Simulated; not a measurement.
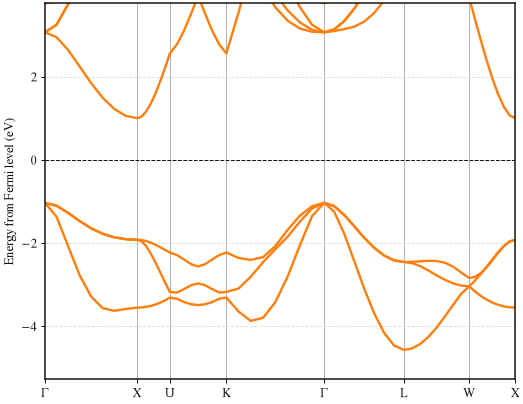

Band structure of CaS, space group Fm-3m (No. 225), 2 atoms in the cell, a structure borrowed from another compound. Method: DFT with PBE, PAW plane waves, no spin polarisation, 8×8×8 k mesh, 420 eV cutoff, Fermi-Dirac smearing of 0.1 eV. Energies are counted from the Fermi level. The path runs straight from each named point to the next.

The bands leave a gap. The gap along this path is 2.04 eV and indirect, from the valence-band top at Γ to the conduction-band bottom at X; the smallest direct gap is 2.92 eV, at X. Three bands meet at the valence-band top at Γ: it is triply degenerate (spin aside). The direct gaps are 4.79 eV at K, 2.92 eV at X and 4.10 eV at Γ.

The structure was built from a prototype or by substitution, so it need not be a known phase. The cell is at 10 GPa in this functional.

Run time: the run behind this (2 atoms in its input) needed 7.5 s of wall time on one thread (processor not recorded). The program was a development build.
